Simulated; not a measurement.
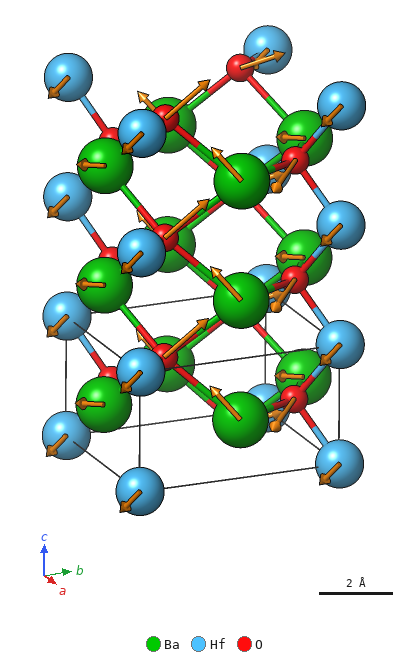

A relaxation of a crystal of Ba₂HfO₄ (built on the Li2MnBr4-65 type type). The starting structure is drawn; orange arrows show the displacements (the part carried along by the change of the cell is left out), magnified 30 times.

The picture is a ball-and-stick view of the cell of the calculation, repeated 1 × 1 × 3 with one cell outlined, seen slightly off an axis.

Case: shaken.

Theory: DFT, PBEsol, plane waves, PAW.

Input file:
```yaml
crystal:
  lattice:
    - [4.0187545188, -5.103161253, 0.0569314021]
    - [3.9765077395, 5.0702654626, -0.0598066485]
    - [-0.00122924, -0.0388616104, 3.3976892925]
  atoms:
    - { symbol: Ba, position: [0.5064088542, 0.0030139214, 0.499497285] }
    - { symbol: Ba, position: [0.0045538307, 0.5040233114, 0.4891238878] }
    - { symbol: Hf, position: [0.0045696332, 0.0021710996, 0.0052250495] }
    - { symbol: O, position: [0.8271499401, 0.8378537424, 0.5028915785] }
    - { symbol: O, position: [0.1715347945, 0.1649221363, 0.5100747929] }
    - { symbol: O, position: [0.7953453331, 0.1961097008, -0.0129317043] }
    - { symbol: O, position: [0.1999610037, 0.7913325323, -0.0062675933] }
kpoints:
  mp_grid: { grid: [4, 4, 6] }
hamiltonian:
  xc: pbesol
scf:
  occupations: { method: fermi_dirac, width: 0.05 }
relax:
  f_tol: 0.01
  cell: {}
  max_steps: 120
output:
  write_density: true
  write_potential: true
  elf: true
  volumetric_format: npy
```

Command:
```bash
dft run input.yaml --threads 4 --pin off --max-ram 4608MiB --backend cpu --events-out ev --progress --plain --runs-dir out
```

Question: Which element moves most?

Answer: Oxygen: up to 0.064 Å, against 0.043 Å for barium.

Question: What did the optimiser do to the structure, and how much energy did it gain?

Answer: O4 moves most relative to the cell: 0.064 Å along [1 −1 −1]. Largest moves by element: O 0.064 Å, Ba 0.043 Å, Hf 0.033 Å. The drawn cell changes at constant volume: a 6.496 → 6.473 Å (−0.3 %), b 6.444 → 6.473 Å (+0.5 %), c 3.398 → 3.400 Å (+0.1 %), α 91.1° → 90.0°, β 89.0° → 90.0°, γ 103.7° → 104.2°. Some distances before and after: Ba1–O7 2.743 → 2.661 Å, Ba1–O4 2.554 → 2.636 Å, Ba1–O6 2.597 → 2.662 Å, Ba2–O6 2.716 → 2.661 Å. Bond angles that change, for instance: O4–Hf3–O6 84.5° → 90.0°, O6–Hf3–O7 175.6° → 180.0°, O5–Hf3–O6 94.3° → 90.0°. The space group (tolerance 0.01 Å) goes from P1 (No. 1) to Cmmm (No. 65). Over 3 accepted moves (7 points after the start) the energy falls by 9.8 meV per atom. Largest force component: 0.62 eV/Å at the start, 0.00031 eV/Å at the end. Pressure: 0.19 GPa at the start and 0.00 GPa at the end. The line search rejected the trial steps at points 1, 3 of the run, counted from 0. At 2 points the geometry stayed and the basis and grid were re-selected for the new cell (energy shift of 0.1 meV per atom at most each time).

The PBEsol relaxation behind this (7 atoms in its input) took 87 s of wall time on 4 threads of Arm Neoverse V1, with a peak memory of 0.61 GiB. The host was shared, so the time is rough. The program was a development build.
